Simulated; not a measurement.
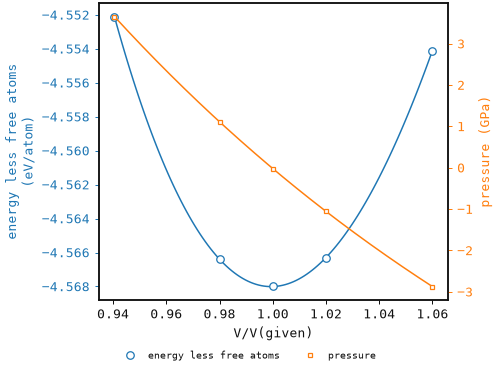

Plotted: energy less free atoms and pressure against V/V(given) for Sc, space group P6_3/mmc (No. 194).

Cell as given: a = 3.319 Å, b = 3.319 Å, c = 5.168 Å, α = 90.00°, β = 90.00°, γ = 120.00°; 2 atoms.

How it was computed, with an electronic-structure code: periodic Kohn-Sham DFT of a crystal at fixed atoms, scaled to the stated factor times the given cell; pressure positive in compression, energy less spherical unpolarised free atoms. Level: PBE.

| setting | value |
| --- | --- |
| method | all-electron LAPW |
| relativity | scalar |
| k mesh | 15×15×8 |
| occupations | Fermi–Dirac |
| smearing width | 0.05 eV |
| basis error target | 0.5 (meV/atom) |
| nucleus | Gaussian |

V(given) is 24.66 Å³/atom.

Tabulate the plotted points.

```
V/V(given)  energy less free atoms (eV/atom)  pressure (GPa)
     0.941                           -4.5521           3.656
     0.980                           -4.5664           1.111
     1.000                           -4.5680          -0.020
     1.020                           -4.5663          -1.056
     1.060                           -4.5541          -2.875
```

Keep in mind: the atomic fractions, and in a volume scan the shape, are frozen while scaling, which makes layered, chain and framework solids too stiff.

Run times: 5 timed runs behind this (inputs of 2 atoms) took 14 to 21 s of wall time each (median 15 s), on one thread of Arm Neoverse V1. Launch command: `dft run input.yaml --threads 1 --pin off --max-ram 2048MiB --backend cpu --events-out ev --progress --plain --runs-dir out`. The hosts were shared with other jobs. The program was a development build.
